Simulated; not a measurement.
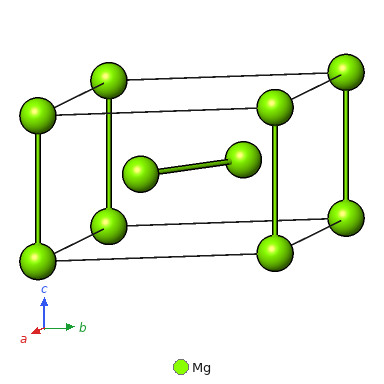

System: Mg, space group P6/mmm (No. 191). The picture shows the conventional cell.

Starting cell:
```yaml
crystal:
  lattice:
    - [5.00491, 0.00000, 0.00000]
    - [-2.50246, 4.33438, 0.00000]
    - [0.00000, 0.00000, 3.03288]
  atoms:
    - { symbol: Mg, position: [0.00000, 0.00000, 0.00000] }
    - { symbol: Mg, position: [0.33333, 0.66667, 0.50000] }
    - { symbol: Mg, position: [0.66667, 0.33333, 0.50000] }
```

Calculation: plane-wave DFT, scalar-relativistic PAW made under PBE with cores redone for the functional, no dispersion; the given relaxed cell is scaled uniformly, energy at zero smearing counts from the unscaled cell, pressure at the given Fermi-Dirac smearing is positive in compression. Level: LDA, no spin polarisation.

- wave cutoff: 420 eV
- smearing width: 0.1 eV
- k mesh: 8×8×12

V(given) is 21.93 Å³/atom.

What does the calculation give for the energy change per atom and pressure against V/V(given)? The V/V(given) takes the values 0.88, 0.92, 0.96, 1.00, 1.04, 1.08, 1.12.

A third-order Birch–Murnaghan fit gives V0 = 21.89 Å³/atom, B0 = 37.5 GPa and B′ = 4.1. The energy change per atom is 44.22 meV at V/V(given) 0.88 and 31.56 meV at 1.12; the lowest computed point is at V/V(given) 1.00 (0.00 meV). The pressure falls from 6.13 GPa at V/V(given) 0.88 to −3.38 GPa at 1.12, and changes sign near 1.00.

```json
{"V/V(given)": "0.88", "energy change per atom (meV)": "44.22", "pressure (GPa)": "6.13"}
{"V/V(given)": "0.92", "energy change per atom (meV)": "17.93", "pressure (GPa)": "3.64"}
{"V/V(given)": "0.96", "energy change per atom (meV)": "3.95", "pressure (GPa)": "1.62"}
{"V/V(given)": "1.00", "energy change per atom (meV)": "0.00", "pressure (GPa)": "-0.04"}
{"V/V(given)": "1.04", "energy change per atom (meV)": "4.25", "pressure (GPa)": "-1.39"}
{"V/V(given)": "1.08", "energy change per atom (meV)": "15.19", "pressure (GPa)": "-2.49"}
{"V/V(given)": "1.12", "energy change per atom (meV)": "31.56", "pressure (GPa)": "-3.38"}
```

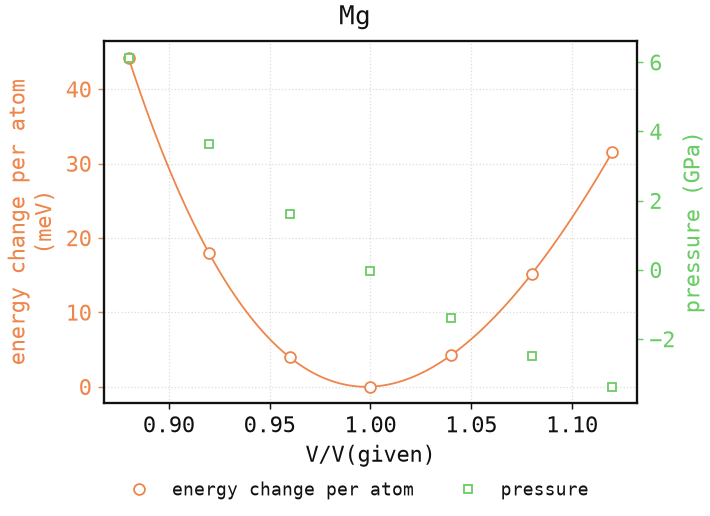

Cost: 7 timed runs behind this (inputs of 3 atoms) needed 1.5 to 2.2 s of wall time each (median 2 s), on 2 threads of Intel Xeon Platinum 8488C (Sapphire Rapids). The hosts were shared, so the times are rough. The program was a development build.
